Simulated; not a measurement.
## Band-structure calculation, with input and output: Cs

System: Cs (P6₃/mmc, 2 atoms in the cell).
Method: DFT, PBEsol, PAW with the program's default frozen-core files, scalar-relativistic, no spin polarisation.

It belongs to a series of runs on one base structure; here: volume scaled by 0.45, PAW files. Figures and captions count atoms from 1; the log counts them from 0 in places.

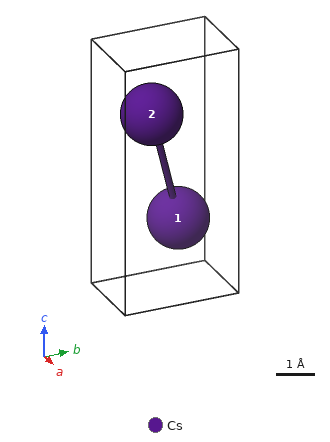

The input geometry (ball-and-stick view of the cell of the calculation, seen slightly off an axis; atoms are numbered from 1 in the order of the input). An atom can appear more than once, as a periodic image. Near neighbours in the periodic cell (some may lie outside the picture): Cs has 12 Cs at 4.12 to 4.14 Å.

The input:
```yaml
crystal:
  lattice:
    - [4.1379468344, 0.0, 0.0]
    - [-2.0689734172, 3.5835670781, 0.0]
    - [0.0, 0.0, 6.7034738717]
  atoms:
    - { symbol: Cs, position: [0.3333333333, 0.6666666667, 0.25] }
    - { symbol: Cs, position: [0.6666666667, 0.3333333333, 0.75] }
kpoints:
  mp_grid: { grid: [8, 8, 5] }
  band_path:
    path:
      - [0.0, 0.0, 0.0]
      - [0.5, 0.0, 0.0]
      - [0.3333333333, 0.3333333333, 0.0]
      - [0.0, 0.0, 0.0]
      - [0.0, 0.0, 0.5]
      - [0.5, 0.0, 0.5]
      - [0.3333333333, 0.3333333333, 0.5]
      - [0.0, 0.0, 0.5]
      - [0.5, 0.0, 0.5]
    npoints: 8
scf:
  occupations: { method: fermi_dirac, width: 0.08 }
hamiltonian:
  xc: pbesol
  pseudopotentials: { kind: paw }
output:
  forces: true
  stress: true
  eigenvalues: true
  populations: true
  dos: { projected: true, de: 0.2, e_range: [-14, 8] }
  write_density: true
  write_potential: true
  elf: true
  volumetric_format: npy
```

Hardware: 1 thread of Arm Neoverse V1, 24 GiB of memory available, shared host.

Launch command:
```bash
dft run input.yaml --threads 1 --pin off --max-ram 2048MiB --backend cpu --events-out ev --progress --plain --runs-dir out
```

Output:
```
Engine: dft, aarch64-unknown-linux-gnu
Pseudopotentials: kind: paw
Pseudopotential: Cs, paw, valence charge 9, recommended cutoff 420 eV (normal), Cs.paw
Functional definition: PBEsol
  exchange = pbesol_x
  correlation = pbesol_c
Crystal: 2 atoms, lattice volume = 99.403 Å³
Basis set: ecut = 420 eV, 1943 PW (Γ), exchange–correlation on 60×60×90 points (8 copies of the dense FFT grid, shifted against one another)
Bands: 13, of which v1, the nominal top of the filled ones, is band 9 counted from 1 (8 counted from 0)
Symmetry: 24 space group operations
Space group: P63/mmc (ITA 194), of the structure as read, at distance tolerance 4.6e-5 Å
k-points: 30 of 320
Non-local potential: Cs, projectors of the file, l = 0: 3, l = 1: 2, l = 2: 2, l = 3: 2
PAW form: soft (Blöchl's): semilocal exchange-correlation on the pseudo side does not see the compensation charge
PAW frozen core: Cs, regenerated for the run's functional, and the local potential with it (the file was generated under x = pbe(κ = 0.804, μ = 0.2195149727645171), c = pbe(β = 0.06672455060314922))
PAW one-centre angular grid: Cs, 194 points (default); XC on 64 Gauss nodes
Initial density: superposition of atomic densities (neutral atoms: chi_scale 0, normalization atom), corrected by the library's trained network
Initial wavefunctions: pseudopotential atomic-orbital guess
Functional: x = pbesol(κ = 0.804, μ = 0.12345679012345678), c = pbesol(β = 0.046)
SCF iter   1: F=—  HF=-11170.615022 eV  |F-HF|=—  |Δ(HF+E_count)|=         —  Δρ=1.23e-3  dr2=1.30e-3  ethr=1.77e-3  ⟨swp⟩=6.0  Hψ=2432  notcnv=0
preconditioner: auto → Kerker (q_TF=auto, 2.052 Å⁻¹)  [metal: Δε(μ)=0.074 eV  Ē_g=10.429 eV  σ=0.080 eV  W_gap=0.23  n_scr=22 (ndim 8)  ℏωp=13.9 eV  f_vac=0.000  D(μ)=3.20/eV (n_scr^D=22)]
SCF iter   2: F=—  HF=-11170.614913 eV  |F-HF|=—  |Δ(HF+E_count)|=   1.09e-4  Δρ=8.70e-4  dr2=1.00e-3  ethr=7.25e-6  ⟨swp⟩=2.0  Hψ=882  notcnv=0
SCF iter   3: F=—  HF=-11170.614889 eV  |F-HF|=—  |Δ(HF+E_count)|=   2.40e-5  Δρ=4.29e-4  dr2=3.12e-4  ethr=5.55e-6  ⟨swp⟩=1.0  Hψ=390  notcnv=0
SCF iter   4: F=—  HF=-11170.614869 eV  |F-HF|=—  |Δ(HF+E_count)|=   2.02e-5  Δρ=6.44e-5  dr2=6.80e-6  ethr=1.73e-6  ⟨swp⟩=2.2  Hψ=608  notcnv=0
SCF iter   5: F=—  HF=-11170.614870 eV  |F-HF|=—  |Δ(HF+E_count)|=   1.21e-6  Δρ=1.24e-5  dr2=2.02e-7  ethr=3.78e-8  ⟨swp⟩=2.8  Hψ=687  notcnv=0
SCF iter   6: F=-11170.614870 eV  HF=-11170.614870 eV  |F-HF|=1.06e-8  |Δ(HF+E_count)|=   9.45e-8  Δρ=4.02e-6  dr2=3.39e-8  ethr=5.56e-10  ⟨swp⟩=8.6  Hψ=2698  notcnv=0
SCF 1 converged in 6 iterations: F = -11170.614870 eV  dr2 = 3.39e-8
  greatest PAW one-centre occupation: 0.934 electrons in one spin orbital (limit 2), on the Cs atom at site 1 (counted from 0), in its partial waves of l = 0
```

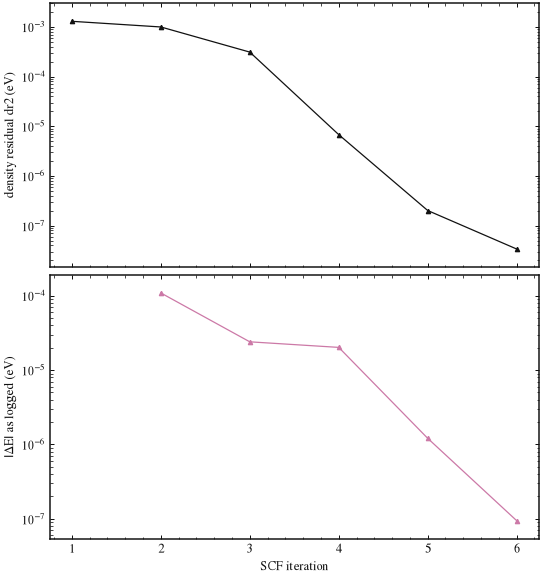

Convergence of the self-consistent field: density residual dr2 and size of the energy change against the SCF iteration. The residual falls at every step.

```
NSCF: frozen V_eff on 65 k-points
SCF converged after 6 iterations
Free energy (F): -11170.614870 eV
Harris-Foulkes:  -11170.614870 eV  (|F-HF|=1.06e-8)
Internal energy: -11170.545974 eV  (E = F + TS)
E sigma→0 (E₀):  -11170.580422 eV
Entropy (-TS):   -0.068896 eV (-34.448 meV/atom)
Fermi energy:    7.505531 eV
--- Per-component energies (eV) ---
  E_band       = -86.327440
  E_kinetic    = 287.430911
  E_local      = -444.182380  (includes V_loc(G=0)·N_el)
  E_nonlocal   = 63.554829
  E_hartree    = 152.145068
  E_xc         = -346.100647
  E_vxc        = -253.468628  (∫ρ·V_xc dr)
  E_paw        = -9967.467909  (= ΣΔE_a)
  E_vpaw       = -43.948904  (= ΣTr[D̂ρ^β])
  E_aug_tail   = -0.000002  (compensation charges beyond the density's cutoff)
  E_ewald      = -916.214165
  E_core_change = 0.288320  (= ΣΔE_core)
  E_smearing   = -0.068896  (= −TS)
  E_closure    = 0.000000  (closes the sum)
  Σ components = -11170.614870   (vs F -11170.614870, Δ=0.00e0)
--- Forces (eV/Å), atoms counted from 1 ---
  atom   1  Cs     0.00000000    -0.00000000    -0.00000000
  atom   2  Cs    -0.00000000     0.00000000     0.00000000
  max |Σ_I F_I| component: 1.16e-18 eV/Å
--- Stress (GPa, compression-positive) ---
        3.984462       0.000000      -0.000000
        0.000000       3.984462       0.000000
       -0.000000       0.000000       4.028911
  P = ⅓ Tr σ = 3.9993 GPa (39.993 kbar)
--- Band table (eV; the first three rows and the last of 30) ---
  k-point 0: bands = ["-16.3147", "-16.0941", "-3.9346", "-2.5383", "-2.5383", "-2.3369", "-2.3369", "-2.3180", "5.4230", "7.0460", "10.2402", "10.2402", "10.3312"]
  k-point 1: bands = ["-16.2944", "-16.1160", "-3.8047", "-2.5195", "-2.5195", "-2.5071", "-2.3566", "-2.3566", "5.7153", "7.0704", "10.0869", "10.1498", "10.1679"]
  k-point 2: bands = ["-16.2406", "-16.1725", "-3.4463", "-2.9566", "-2.4699", "-2.4699", "-2.4077", "-2.4077", "6.3970", "6.9589", "9.5826", "9.6295", "10.1626"]
  k-point 29: bands = ["-16.0565", "-16.0471", "-3.6758", "-3.6272", "-3.2747", "-3.1344", "-2.6477", "-2.5890", "7.7477", "8.1038", "8.6605", "8.7014", "9.6825"]
--- Löwdin populations: 2 sites ---
  site symbol       q [e]
     0     Cs      8.6525
     1     Cs      8.6525
  spilling = 0.038607 (of n_electrons = 18.000000)
```

File dos.tsv:
```
# E-E_F[eV]	g_bin_mean(E)[states/eV]	N(E)
# format = dft-dos/2
# fermi_ev = 7.505531
# fermi_mp_grid = 8 8 5
# fermi_mp_shift = 0 0 0
# tetrahedron_fermi_ev = 7.530061
# g_bin_mean(E): the states in a bin one row spacing wide, centred on E, divided by that spacing. States that the method places at a single energy (under output.dos.method: tetrahedron, those of a tetrahedron whose four corners have one energy) are counted whole in the row whose bin holds that energy (on the edge of two bins, in the lower row). The sum of g_bin_mean over a run of rows, times the row spacing, is the number of states from half a spacing under the first of them to half a spacing over the last (a plain sum, not the trapezoid rule).
-14.000000	0.000000e0	4.000000e0
-13.800000	0.000000e0	4.000000e0
-13.600000	0.000000e0	4.000000e0
-13.400000	0.000000e0	4.000000e0
-13.200000	0.000000e0	4.000000e0
-13.000000	0.000000e0	4.000000e0
-12.800000	0.000000e0	4.000000e0
-12.600000	0.000000e0	4.000000e0
-12.400000	0.000000e0	4.000000e0
-12.200000	0.000000e0	4.000000e0
-12.000000	0.000000e0	4.000000e0
-11.800000	0.000000e0	4.000000e0
-11.600000	0.000000e0	4.000000e0
-11.400000	7.234239e-1	4.001248e0
-11.200000	8.893079e0	4.744084e0
-11.000000	6.693034e0	6.692094e0
-10.800000	3.607526e0	7.478859e0
-10.600000	6.484480e0	8.567574e0
-10.400000	8.826911e0	1.007582e1
-10.200000	1.295168e1	1.206252e1
-10.000000	1.110400e1	1.521313e1
-9.800000	7.158617e-1	1.600000e1
-9.600000	0.000000e0	1.600000e1
-9.400000	0.000000e0	1.600000e1
-9.200000	0.000000e0	1.600000e1
-9.000000	0.000000e0	1.600000e1
-8.800000	0.000000e0	1.600000e1
-8.600000	0.000000e0	1.600000e1
-8.400000	0.000000e0	1.600000e1
-8.200000	0.000000e0	1.600000e1
-8.000000	0.000000e0	1.600000e1
-7.800000	0.000000e0	1.600000e1
-7.600000	0.000000e0	1.600000e1
-7.400000	0.000000e0	1.600000e1
-7.200000	0.000000e0	1.600000e1
-7.000000	0.000000e0	1.600000e1
-6.800000	0.000000e0	1.600000e1
-6.600000	0.000000e0	1.600000e1
-6.400000	0.000000e0	1.600000e1
-6.200000	0.000000e0	1.600000e1
-6.000000	0.000000e0	1.600000e1
-5.800000	0.000000e0	1.600000e1
-5.600000	0.000000e0	1.600000e1
-5.400000	0.000000e0	1.600000e1
-5.200000	0.000000e0	1.600000e1
-5.000000	0.000000e0	1.600000e1
-4.800000	0.000000e0	1.600000e1
-4.600000	0.000000e0	1.600000e1
-4.400000	0.000000e0	1.600000e1
-4.200000	0.000000e0	1.600000e1
-4.000000	0.000000e0	1.600000e1
-3.800000	0.000000e0	1.600000e1
-3.600000	0.000000e0	1.600000e1
-3.400000	0.000000e0	1.600000e1
-3.200000	0.000000e0	1.600000e1
-3.000000	0.000000e0	1.600000e1
-2.800000	0.000000e0	1.600000e1
-2.600000	0.000000e0	1.600000e1
-2.400000	0.000000e0	1.600000e1
-2.200000	0.000000e0	1.600000e1
-2.000000	8.695866e-3	1.600016e1
-1.800000	7.138196e-2	1.600645e1
-1.600000	1.576961e-1	1.603052e1
-1.400000	2.016051e-1	1.606631e1
-1.200000	2.713070e-1	1.611305e1
-1.000000	3.873350e-1	1.617735e1
-0.800000	5.159839e-1	1.626836e1
-0.600000	7.702185e-1	1.638708e1
-0.400000	2.450674e0	1.666872e1
-0.200000	3.071592e0	1.728074e1
0.000000	3.672797e0	1.790826e1
0.200000	4.042562e0	1.872759e1
0.400000	2.652503e0	1.938824e1
0.600000	1.947240e0	1.991475e1
0.800000	1.812645e0	2.020473e1
1.000000	4.231083e0	2.078694e1
1.200000	2.642838e0	2.161556e1
1.400000	3.480519e0	2.202626e1
1.600000	4.999252e0	2.310476e1
1.800000	1.402704e0	2.363903e1
2.000000	1.122940e0	2.384796e1
2.200000	5.088462e0	2.442010e1
2.400000	2.782399e0	2.531660e1
2.600000	1.556665e0	2.573964e1
2.800000	6.026719e-1	2.594716e1
3.000000	5.622767e-2	2.599919e1
3.200000	0.000000e0	2.600000e1
3.400000	0.000000e0	2.600000e1
3.600000	0.000000e0	2.600000e1
3.800000	0.000000e0	2.600000e1
4.000000	0.000000e0	2.600000e1
4.200000	0.000000e0	2.600000e1
4.400000	0.000000e0	2.600000e1
4.600000	0.000000e0	2.600000e1
4.800000	0.000000e0	2.600000e1
5.000000	0.000000e0	2.600000e1
5.200000	0.000000e0	2.600000e1
5.400000	0.000000e0	2.600000e1
5.600000	0.000000e0	2.600000e1
5.800000	0.000000e0	2.600000e1
6.000000	0.000000e0	2.600000e1
6.200000	0.000000e0	2.600000e1
6.400000	0.000000e0	2.600000e1
6.600000	0.000000e0	2.600000e1
6.800000	0.000000e0	2.600000e1
7.000000	0.000000e0	2.600000e1
7.200000	0.000000e0	2.600000e1
7.400000	0.000000e0	2.600000e1
7.600000	0.000000e0	2.600000e1
7.800000	0.000000e0	2.600000e1
8.000000	0.000000e0	2.600000e1
```

File populations.tsv:
```
# site	symbol	l	j	q
# orbitals = lowdin
# n_electrons = 18.000000
# spilling = 0.038607
0	Cs	0_5S	-	1.930944
0	Cs	0_6S	-	0.786800
0	Cs	1_5P	-	5.934797
1	Cs	0_5S	-	1.930944
1	Cs	0_6S	-	0.786800
1	Cs	1_5P	-	5.934797
```

File v_z.tsv:
```
# z_ang	v_es[eV]	v_tot[eV]
# format = dft-planar-average/11
# xc	pbesol
# density_cutoff_ev	1680
# datasets	Cs=:simpson_from_first_knot:soft:shift=-1117510
# lattice	4.137946834	0.000000000	0.000000000
# lattice	-2.068973417	3.583567078	0.000000000
# lattice	0.000000000	0.000000000	6.703473872
# sites	2
# site	55	0.000000000	2.389044719	1.675868468
# site	55	2.068973417	1.194522359	5.027605404
0.000000	7.961861e0	1.957952e0
0.148966	7.870268e0	1.776341e0
0.297932	7.579089e0	1.240777e0
0.446898	7.049405e0	3.448356e-1
0.595864	6.134059e0	-1.051136e0
0.744830	4.774045e0	-2.974029e0
0.893797	3.255125e0	-5.100490e0
1.042763	1.912056e0	-7.073598e0
1.191729	8.962443e-1	-8.693750e0
1.340695	2.040705e-1	-9.889848e0
1.489661	-2.115028e-1	-1.064654e1
1.638627	-3.850964e-1	-1.096862e1
1.787593	-3.273212e-1	-1.086133e1
1.936559	-3.569365e-2	-1.032316e1
2.085525	5.127892e-1	-9.346317e0
2.234491	1.361035e0	-7.934482e0
2.383457	2.547547e0	-6.122328e0
2.532423	4.009997e0	-4.037539e0
2.681390	5.498257e0	-1.961071e0
2.830356	6.651319e0	-2.803601e-1
2.979322	7.350210e0	8.434625e-1
3.128288	7.750889e0	1.551271e0
3.277254	7.939447e0	1.912510e0
3.426220	7.939447e0	1.912510e0
3.575186	7.750889e0	1.551271e0
3.724152	7.350210e0	8.434625e-1
3.873118	6.651319e0	-2.803601e-1
4.022084	5.498257e0	-1.961071e0
4.171050	4.009997e0	-4.037539e0
4.320016	2.547547e0	-6.122328e0
4.468983	1.361035e0	-7.934482e0
4.617949	5.127892e-1	-9.346317e0
4.766915	-3.569365e-2	-1.032316e1
4.915881	-3.273212e-1	-1.086133e1
5.064847	-3.850964e-1	-1.096862e1
5.213813	-2.115028e-1	-1.064654e1
5.362779	2.040705e-1	-9.889848e0
5.511745	8.962443e-1	-8.693750e0
5.660711	1.912056e0	-7.073598e0
5.809677	3.255125e0	-5.100490e0
5.958643	4.774045e0	-2.974029e0
6.107610	6.134059e0	-1.051136e0
6.256576	7.049405e0	3.448356e-1
6.405542	7.579089e0	1.240777e0
6.554508	7.870268e0	1.776341e0
```

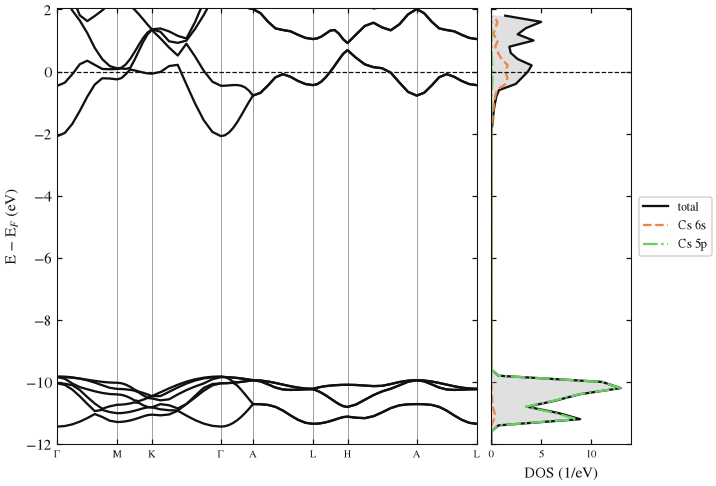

Band structure along Γ–M–K–Γ–A–L–H–A–L and density of states (projected on Löwdin-orthogonalised atomic shells), with energies from the Fermi level. Bands cross the Fermi level: a metal at this level of theory.

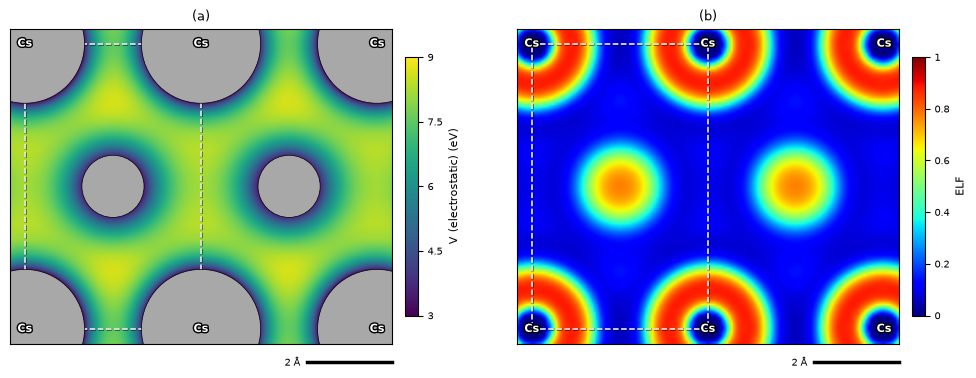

(a) electrostatic potential energy of an electron; (b) electron localisation function on the (010) plane of the conventional cell. Grey discs, where drawn, cover atomic cores. Cs–Cs (4.14 Å): the ELF is about 0.05 at the midpoint (no shared electron pair). The strong features right at Cs lie inside the PAW spheres (semicore, d or f shells) and say nothing about bonding. Outside the cores the potential energy rises away from the atoms and is highest about 2.3 Å from the nearest atoms; outside the discs it spans about 5 eV, and its zero is arbitrary. In a PAW calculation such maps are meaningful between the atoms, not at the nuclei.

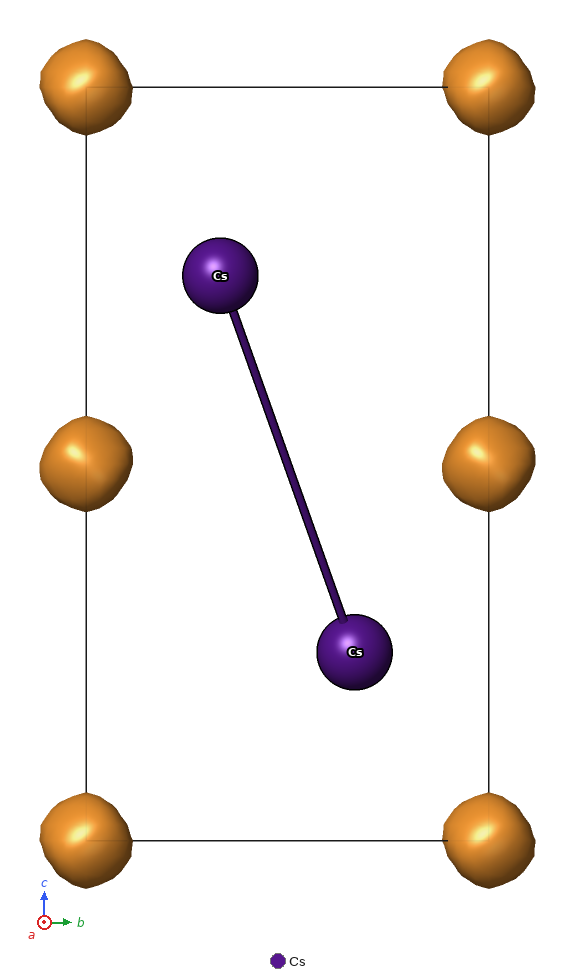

Isosurface of the electron localisation function at 0.4 (orange), seen along the a axis. Core shells and regions of very low density are left out. Sticks mark near contacts. The outline is the cell set on symmetry axes. Values along some short contacts: Cs–Cs (4.12 Å): the ELF is about 0.05 at the midpoint; no localised pair between them.

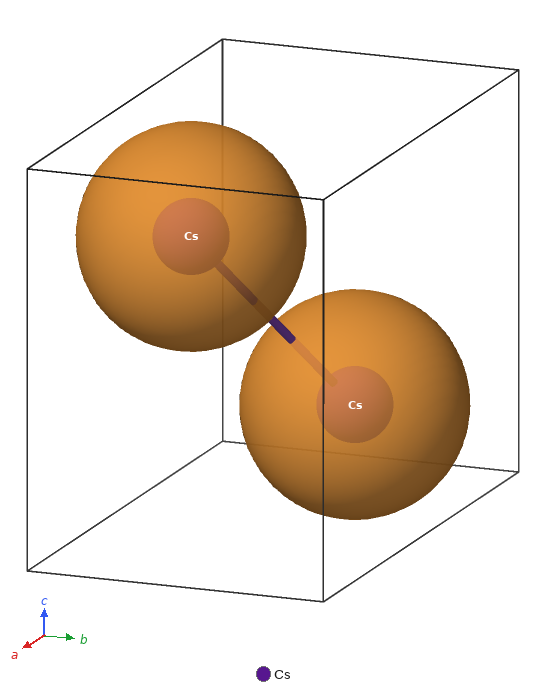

Isosurface of the valence electron density at 0.1 e/Å³ (orange), seen at an oblique angle. Sticks mark near contacts. The outline is the cell set on symmetry axes. At this value the density breaks into separate islands; it holds about 80 % of the electrons treated as valence (semicore included). It is pinched off along the Cs–Cs (4.12 Å) contacts. On the grid the lowest density along these lines, outside the cores, is 0.04 e/Å³ (Cs–Cs, 4.12 Å).

Key numbers:

```tsv
quantity	value
outcome	converged
space group (tolerance 0.01 Å)	P6₃/mmc (194)
electrons treated	18
free energy	−11170.6149 eV
Fermi energy	7.506 eV
pressure	4.00 GPa
electronic character	metal
largest force (length of the vector)	under 0.001 eV/Å
wall time	4.5 s
peak memory	0.34 GiB
```
